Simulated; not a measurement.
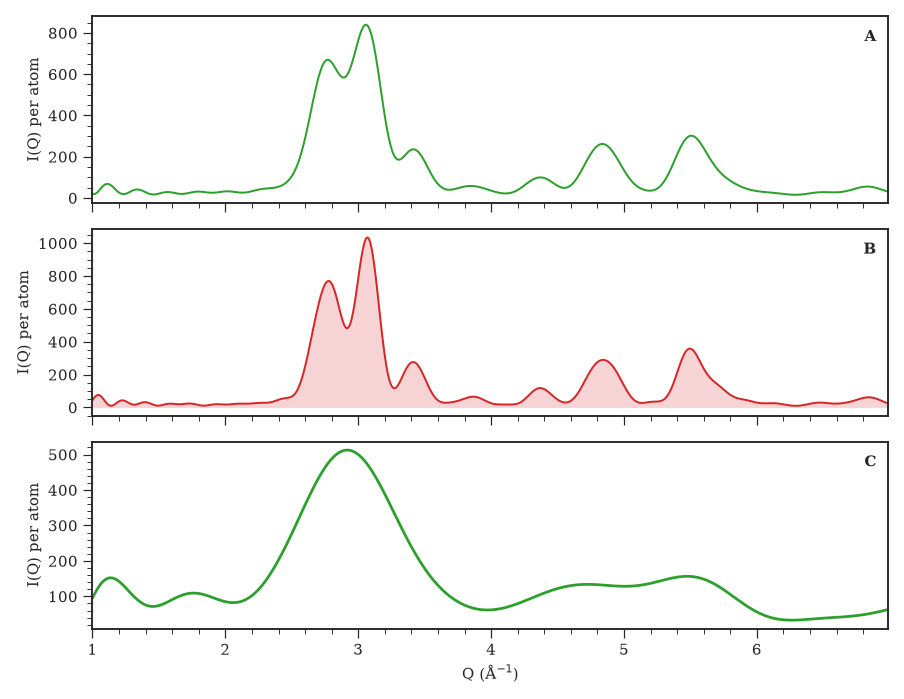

X-ray scattering of spheres cut from the crystal structure of V (P6_3/mmc, a = 2.630 Å, b = 2.630 Å, c = 9.264 Å, α = 90.00°, β = 90.00°, γ = 120.00°), calculated atom by atom with the Debye equation (B = 0.5 Å², no relaxation of the surface). Basis of the simulation: coordinates from a relaxation with DFT, PBE, plane waves (420 eV) with PAW, scalar-relativistic; the starting structure was generated, so it need not be a known form of this composition.

**The spheres are 10, 28 and 36 Å across. Which curve is which?**

curve A: 28 Å (823 atoms); curve B: 36 Å (1735 atoms); curve C: 10 Å (39 atoms). Peak widths go roughly as 2π/D, so the largest sphere has the sharpest peaks.

**Index the main peaks of the largest sphere.**

Q ≈ 2.78 Å⁻¹: 004 + 101; Q ≈ 3.07 Å⁻¹: 102; Q ≈ 3.41 Å⁻¹: 103; Q ≈ 4.37 Å⁻¹: 105; Q ≈ 4.84 Å⁻¹: 110 + 106; Q ≈ 5.50 Å⁻¹: 114.

The PBE relaxation behind this (4 atoms in its input) took 63 s on one thread of Intel Xeon Platinum 8259CL (Skylake/Cascade Lake). The host was shared, and the program was a development build.
